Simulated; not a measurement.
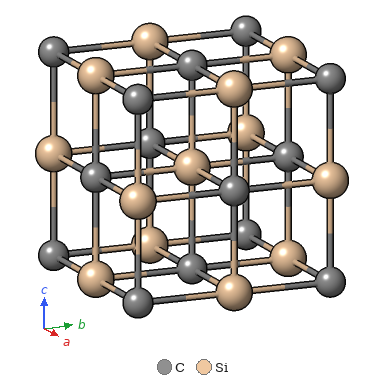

System: SiC, space group Fm-3m (No. 225) (cell built by us, not taken from a database). The picture shows the conventional cell.

Input file:
```
crystal:
  lattice:
    - [0.0, 1.8783, 1.8783]
    - [1.8783, 0.0, 1.8783]
    - [1.8783, 1.8783, 0.0]
  atoms:
    - { symbol: C, position: [0.0, 0.0, 0.0] }
    - { symbol: Si, position: [0.5, 0.5, 0.5] }
basis:
  ecutwfc: 420
kpoints:
  mp_grid: { grid: [20, 20, 20] }
hamiltonian:
  xc: lda
scf:
  occupations: { method: fixed }
output:
  eigenvalues: true
phonons:
  method: dfpt
  dielectric: true
  rigid_motions: translations
  raman: true
  eigenvectors: true
```

Command:
```bash
dft run input.yaml --threads 1 --pin off --max-ram 2560MiB --backend cpu --events-out ev --progress --plain --runs-dir out
```

How it was computed, with an electronic-structure code: optical phonons of an insulator on the approach to the zone centre along x, y and z with the field of polar modes, imaginary frequencies are negative; plane waves with PAW datasets. Level: LDA, no spin polarisation.

```csv
setting,value
wave cutoff,420 eV
k mesh,20×20×20
occupations,fixed
pressure,79.7 GPa
```

What does the calculation give for the polar optical modes, transverse and longitudinal, approaching the zone centre along x?

The transverse (TO, twofold) lines lie at 729.5 and the longitudinal (LO) ones at 1115.8 cm⁻¹, the same along x, y and z by the cubic symmetry.

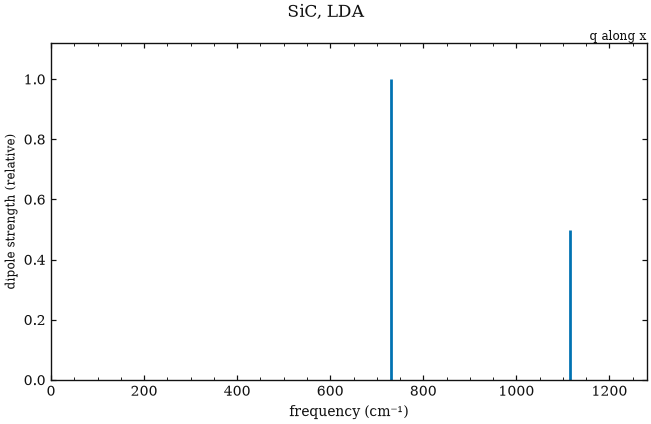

The spectrum is scaled to its strongest line.

Caveats: a crossing between the sampled k points may be missed; gap may have closed between mesh points.

The LDA phonon run behind this took 9.8 min of wall time on one thread of Intel Xeon at 2.5 GHz (Skylake/Cascade Lake), with a peak memory of 1.6 GiB. The host was shared, so the time is rough. The program was a development build.
